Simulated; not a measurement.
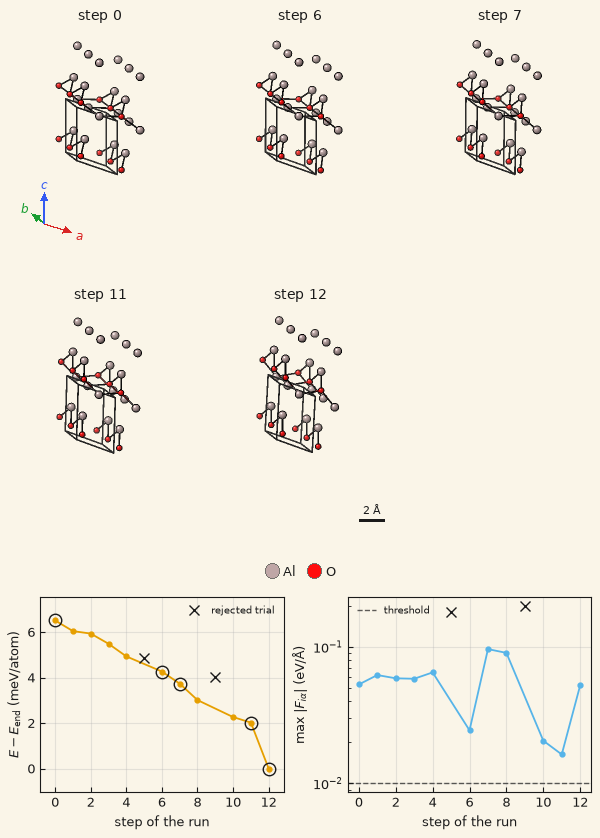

Frames of a relaxation of solid Al$_{2}$O (a generated structure, set up in Pm), marked on the history of the run. The picture is a ball-and-stick view of the cell of the calculation, repeated 2 × 2 × 2 with one cell outlined, seen slightly off an axis.

The calculation used DFT PBE, scalar-relativistic, plane waves, PAW.

Input file:
```yaml
crystal:
  lattice:
    - [3.7599904213, 0.0, 0.0]
    - [0.0, 2.8536614667, 0.0]
    - [-1.7285320164, 0.0, 4.1223447176]
  atoms:
    - { symbol: Al, position: [0.5602183631, 0.0, 0.978743305] }
    - { symbol: Al, position: [0.3355699694, 0.5, 0.4086117928] }
    - { symbol: O, position: [0.1042116674, 0.0, 0.1126449021] }
basis:
  ecutwfc: 420
kpoints:
  mp_grid: { grid: [14, 16, 12] }
hamiltonian:
  xc: pbe
scf:
  occupations: { method: gaussian, width: 0.1 }
output:
  forces: true
  stress: true
  eigenvalues: true
relax:
  adjacent_minimum: "off"
  f_tol: 0.01
  max_steps: 80
  cell: { stress_tol: 0.05 }
```

Launched with:
```bash
dft run input.yaml --threads 1 --pin off --max-ram 2560MiB --backend cpu --events-out ev --progress --plain --runs-dir out
```

What happens along the run?

The run was cut off at its time limit before the relaxation converged, so the last structure is only a point on the way. The energy falls by 6.5 meV per atom in 10 accepted moves (12 points after the start). Largest force component: 0.053 eV/Å at the start, 0.052 eV/Å at the end. The pressure goes from −0.12 to −0.33 GPa. The line search rejected the trial steps at points 5, 9 of the run, counted from 0. The atom that moves furthest relative to the cell is Al1 (0.20 Å along −c). By element the largest moves are Al 0.20 Å, O 0.17 Å. The drawn cell changes as follows: a 3.760 → 3.314 Å (−11.9 %), b 2.854 → 2.975 Å (+4.3 %), c 4.470 → 4.685 Å (+4.8 %), β 112.7° → 110.4°; the volume changes by −2.1 %. Among the contacts that change: Al1–O3 2.023 → 1.885 Å, Al2–O3 1.911 → 1.952 Å, Al1–O3 (another image) 1.896 → 1.888 Å. Among the angles between lasting bonds that change: Al1–O3–Al1 147.2° → 122.9°, O3–Al1–O3 147.2° → 122.9°, Al1–O3–Al2 89.6° → 108.7°. The space group stays Pm (No. 6). The run took 9.2 min on 1 thread of Arm Neoverse V1, with other jobs on the host, peak memory 0.73 GiB. From step 0 to 6: Al2 moves most (0.07 Å), volume −0.7 %, energy −2.2 meV per atom. From step 6 to 7: Al2 moves most (0.05 Å), volume −1.0 %, energy −0.5 meV per atom. From step 7 to 11: Al1 moves most (0.08 Å), energy −1.7 meV per atom. From step 11 to 12: Al1 moves most (0.07 Å), volume −0.5 %, energy −2.0 meV per atom.
